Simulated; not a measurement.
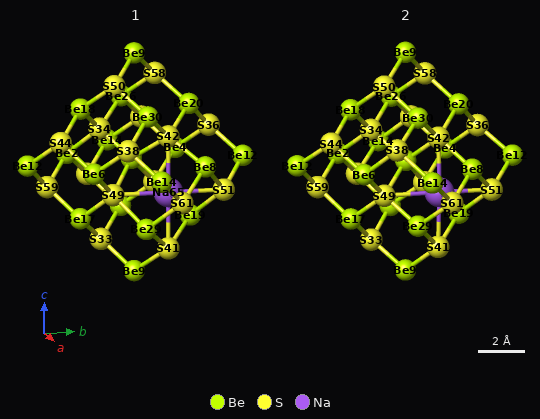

Two geometries of a defect cell of composition Be32S32Na (cell charge +1), drawn at one scale. One is the start of a relaxation, the other its converged end. The picture is a ball-and-stick view of the atoms within 5.0 Å of the atom that moves most (axes of the cell of the calculation (origin shifted)), seen slightly off an axis.

The calculation used DFT, PBEsol, PAW, plane waves. (plane-wave cutoff 420 eV; k-point mesh 1 × 1 × 1; mesh shifted by (0.25, 0.25, 0.25); no spin polarisation; atoms relaxed in a fixed cell; force threshold 0.03 eV/Å; at most 80 steps)

**Which of the two is the end point?**

Structure 1 is the relaxed one. The atom that moves furthest is a Be atom (0.22 Å along [−2 −2 1]). Largest moves by element: Be 0.22 Å, S 0.11 Å, Na 0.06 Å. The lattice vectors keep their values. Among the contacts that change: Be–Na 2.056 → 2.296 Å, Be–Na 2.099 → 2.295 Å, Be–Na 2.122 → 2.296 Å, Be–S 2.062 → 2.210 Å. Among the angles between lasting bonds that change: Be–S–Be 109.1° → 116.4°, S–Be–S 112.1° → 105.7°, Be–S–Be 110.2° → 116.5°. After 4 geometry steps the energy has fallen by 1.487 eV per cell of the calculation. The largest force component goes from 1.8 to 0.024 eV/Å.

Limits of the set-up: the cell is charged, on a uniform background, and energies carry no finite-size correction.

Run time: the PBEsol relaxation behind this (65 atoms in its input) took 3.6 s on one NVIDIA GB200 GPU, with 8 threads of Arm Neoverse V2. Launch command: `dft run in.yaml --threads 8 --pin off --max-ram 118750MiB --runs-dir r --events-out ev --progress --plain --backend cuda --devices 0, --max-vram 170GiB`. The host was shared with other jobs. The program was a development build.
